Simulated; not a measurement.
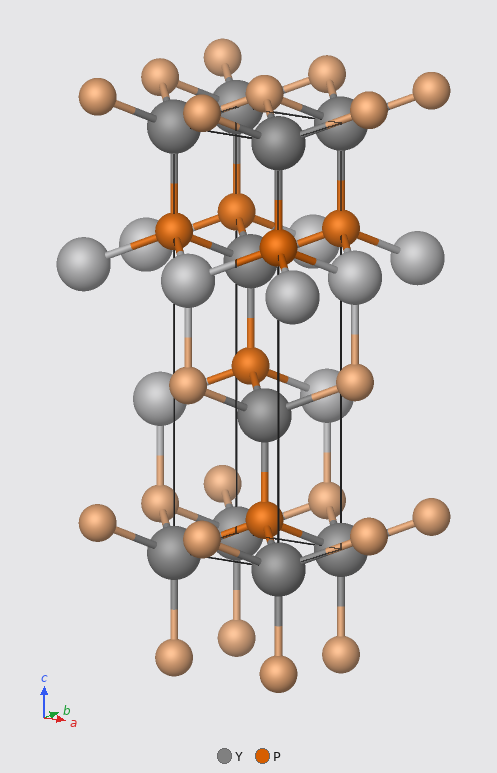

Ball-and-stick drawing of the structure, looking slightly off an axis. The lines enclose the conventional unit cell; boundary atoms appear with their images. Periodic images bonded to atoms of the box are shown as well, in fainter colours.

YP, space group R3m (No. 160), a = 4.448 Å, b = 4.448 Å, c = 11.328 Å, α = 90.00°, β = 90.00°, γ = 120.00°. The starting point was a structure type filled with these elements by a generator (whether the compound takes this form wasn't checked). The cell was then strained or its atoms displaced on purpose. A calculation with the program used it as input.

This one geometry was computed with an electronic-structure code (DFT, plane waves, PAW) at three levels of theory: r2SCAN, HSE06 and PBE. It was relaxed with r2SCAN and then strained.

How does the band gap change with the level of theory?

Answer. PBE: a gap of 1.62 eV, direct; r2SCAN: a gap of 1.91 eV, direct; HSE06: a gap of 2.34 eV, direct.

Collect the results in a table.

Answer.
| level | cutoff (eV) | k-mesh of the run's cell | gap (eV) | pressure (GPa) |
| --- | --- | --- | --- | --- |
| r2SCAN | 500 | 8×8×8 | 1.91 | -2.2 |
| HSE06 | 420 | 6×6×6 | 2.34 | -2.4 |
| PBE | 420 | 8×8×8 | 1.62 | -2.1 |

Gaps are taken on the k-mesh, the band path or extra points of each run.

Wall-clock times with 2 atoms in the input: PBE single point, 3.7 s; r2SCAN single point, 8.2 s; HSE06 single point, 97 s. They ran on 4 threads of Arm Neoverse N1. Launch command: `dft run input.yaml --threads 4 --pin off --max-ram 3686MiB --backend cpu --events-out ev --progress --plain --runs-dir out`. Each time covers all that its run computed. The hosts were shared, so the times are rough. The program was a development build.
